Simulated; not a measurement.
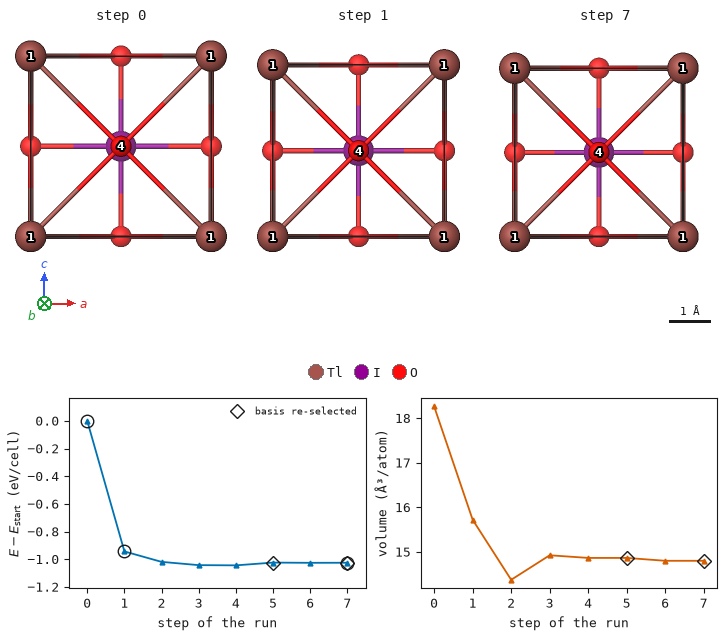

Frames of a relaxation of crystalline TlIO$_{3}$ (built on the KZnF3-221 type type), marked on the history of the run. A ball-and-stick model of the cell of the calculation, seen along the b axis.

Computed with an electronic-structure code, DFT, PBEsol, plane waves, PAW.

Input file:
```yaml
crystal:
  lattice:
    - [4.50320687, 0.0, 0.0]
    - [0.0, 4.50320687, 0.0]
    - [0.0, 0.0, 4.50320687]
  atoms:
    - { symbol: Tl, position: [0.0, 0.0, 0.0] }
    - { symbol: I, position: [0.5, 0.5, 0.5] }
    - { symbol: O, position: [0.0, 0.5, 0.5] }
    - { symbol: O, position: [0.5, 0.0, 0.5] }
    - { symbol: O, position: [0.5, 0.5, 0.0] }
kpoints:
  mp_grid: { grid: [6, 6, 6] }
hamiltonian:
  xc: pbesol
scf:
  occupations: { method: fermi_dirac, width: 0.03 }
relax:
  f_tol: 0.01
  cell: {}
  max_steps: 120
```

Command:
```bash
dft run input.yaml --threads 2 --pin off --max-ram 2211MiB --backend cpu --events-out ev --progress --plain --runs-dir out
```

> What happens along the run?

No atom moves by more than 0.005 Å relative to the cell. The volume changes by −19.0 %, with a = b = c 4.503 → 4.198 Å (−6.8 %). Some distances before and after: Tl1–O3 3.184 → 2.969 Å, I2–O3 2.252 → 2.099 Å. The space group stays Pm-3m (No. 221). After 5 accepted moves (7 points after the start) the energy has fallen by 1.025 eV per cell of the calculation. All forces vanish by symmetry, so only the cell relaxes. Pressure: −15.06 GPa at the start and −0.01 GPa at the end. At 2 points the geometry stayed and the basis and grid were re-selected for the new cell (energy shift of 19.9 meV per cell of the calculation at most each time). Energy changes below include the shifts from bases selected anew. From step 0 to 1: volume −13.9 %, energy −0.944 eV per cell of the calculation. From step 1 to 7: volume −5.9 %, energy −81.9 meV per cell of the calculation.

Time and hardware: the PBEsol relaxation behind this (5 atoms in its input) needed 25 s (wall time) on 2 threads of Intel Xeon at 2.5 GHz (Skylake/Cascade Lake), with a peak memory of 0.43 GiB. The host was shared, so the time is rough. The program was a development build.
